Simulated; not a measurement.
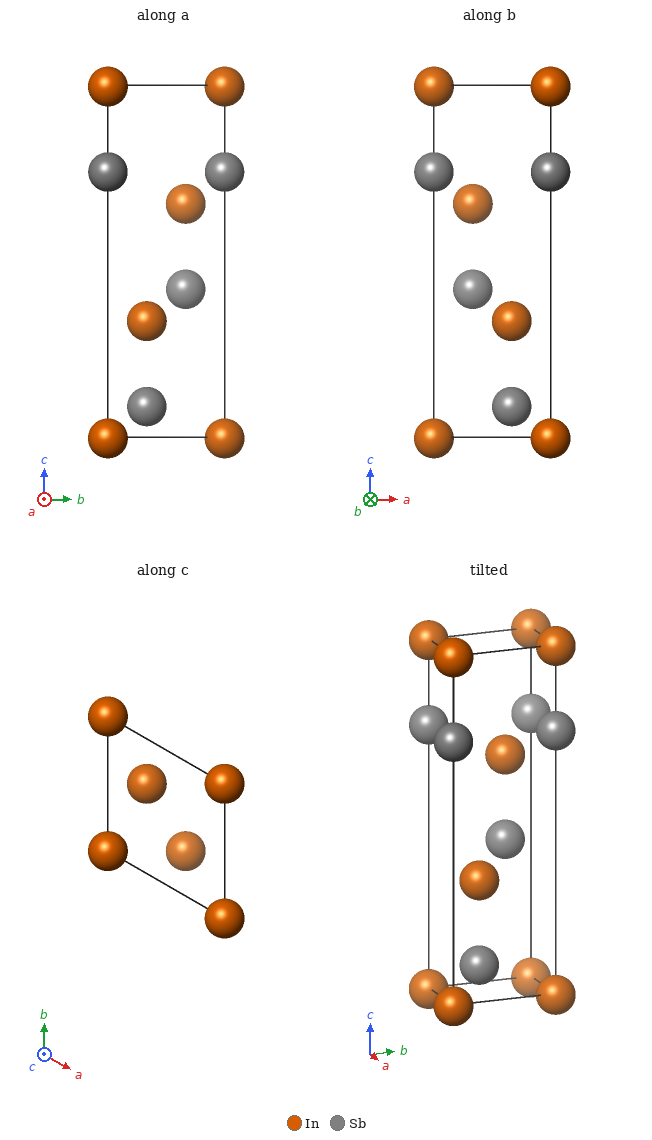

This spheres-only model is shown along the a axis, along the b axis, along the c axis and slightly off an axis. One conventional unit cell is framed, with atoms on its boundary repeated.

Lattice parameters: a = 4.4524 Å, b = 4.4524 Å, c = 11.6296 Å, α = 90.000°, β = 90.000°, γ = 120.000°.

> Convert the drawing into a CIF with its space group and independent sites, with free fractional coordinates to two decimals.

```cif
data_structure
_symmetry_space_group_name_H-M 'R 3 m :H'
_symmetry_Int_Tables_number 160
_cell_length_a 4.4524
_cell_length_b 4.4524
_cell_length_c 11.6296
_cell_angle_alpha 90.000
_cell_angle_beta 90.000
_cell_angle_gamma 120.000
_cell_volume 199.66
loop_
_atom_site_label
_atom_site_type_symbol
_atom_site_symmetry_multiplicity
_atom_site_Wyckoff_symbol
_atom_site_fract_x
_atom_site_fract_y
_atom_site_fract_z
_atom_site_occupancy
In1 In 3 a 0.6667 0.3333 0.33 1
Sb1 Sb 3 a 0.6667 0.3333 0.09 1
```

Provenance: a structure type filled with these elements by a generator (whether the compound takes this form wasn't checked). The cell was then strained or its atoms displaced on purpose. A calculation with the program used it as input.

Timing: the HSE06 single point behind this (2 atoms in its input) took 19 s of wall time on one NVIDIA H100 GPU, with 2 threads of AMD EPYC 7R13 (Zen 3). The host was shared with other jobs. The program was a development build.
